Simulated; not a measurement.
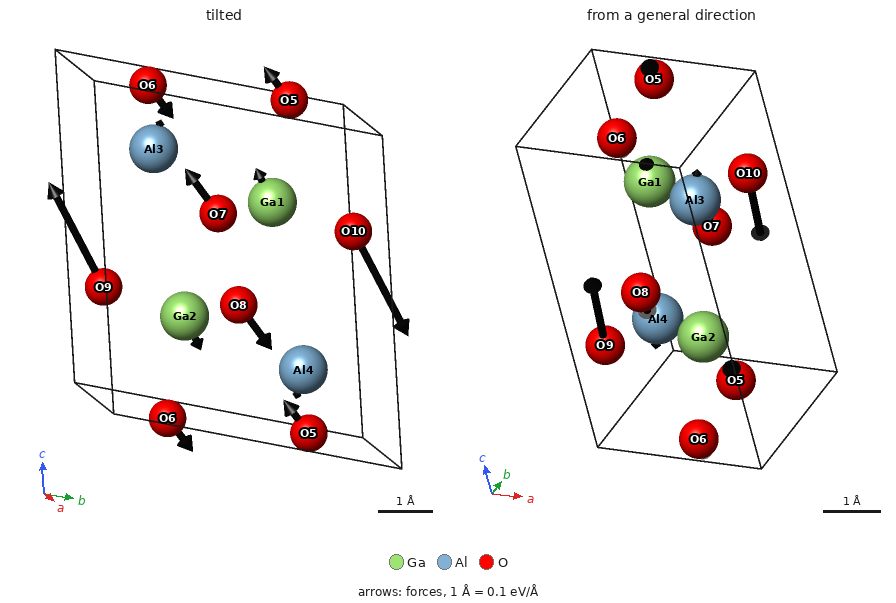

The image is a spheres-only drawing of a crystal, viewed slightly off an axis and from a general direction. Lines trace the edges of the cell (the run's own, in a reduced setting). The arrows are the computed forces on the atoms.

System: AlGaO₃. All computed values are from DFT, PBE, plane waves, PAW. Settings: plane waves up to 420 eV, k-points about 0.27 Å⁻¹ apart, Fermi-Dirac smearing of 0.02 eV, no spin polarisation.

### Would an optimiser stop at this geometry?

No. The atoms still feel forces of up to about 0.2 eV/Å, above a usual threshold of 0.01 to 0.03 eV/Å.

### Where does the largest force act?

O9 and O10, about 0.2 eV/Å.

Origin of the cell: a structure type filled with these elements by a generator (whether the compound takes this form wasn't checked). Earlier steps of the study may have refined or changed the cell and positions. It went into a calculation with the program.

Run time: the PBE band structure behind this (10 atoms in its input) took 13 s of wall time on 2 threads of AMD EPYC 7R13 (Zen 3), with a peak memory of 0.72 GiB. The host was shared, so the time is rough. The program was a development build.
